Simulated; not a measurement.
System: In₂O₃.

Calculation: relaxed lattice of one prototype by several density functionals, zero stress, symmetry kept, spin-unpolarised plane waves.

- prototype: corundum
- atoms in cell: 10
- periodic directions: 3

What does the calculation give for the volume per atom by functional? The cases: LDA; PBEsol; PBE; r2SCAN.

The least value, 12.377 Å³, is that of LDA, and the largest, 13.243 Å³, that of PBE. In rising order: LDA (12.377), PBEsol (12.752), r2SCAN (12.752), PBE (13.243), in Å³. The lattice constant a, in Å, is 5.462 for LDA, 5.512 for PBEsol, 5.576 for PBE and 5.508 for r2SCAN. The lattice constant c, in Å, is 14.373 for LDA, 14.537 for PBEsol, 14.756 for PBE and 14.563 for r2SCAN.

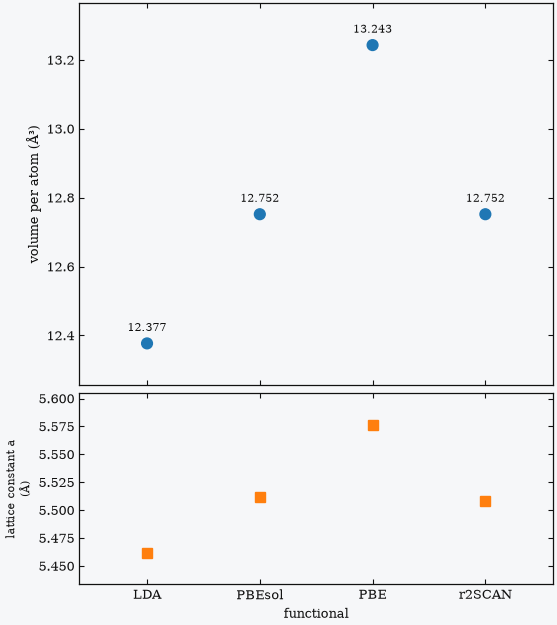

Timing: 4 timed runs behind this (inputs of 10 atoms) took 24 to 43 s of wall time each, on 4 threads of Arm Neoverse V2. The hosts were shared with other jobs. The program was a development build.
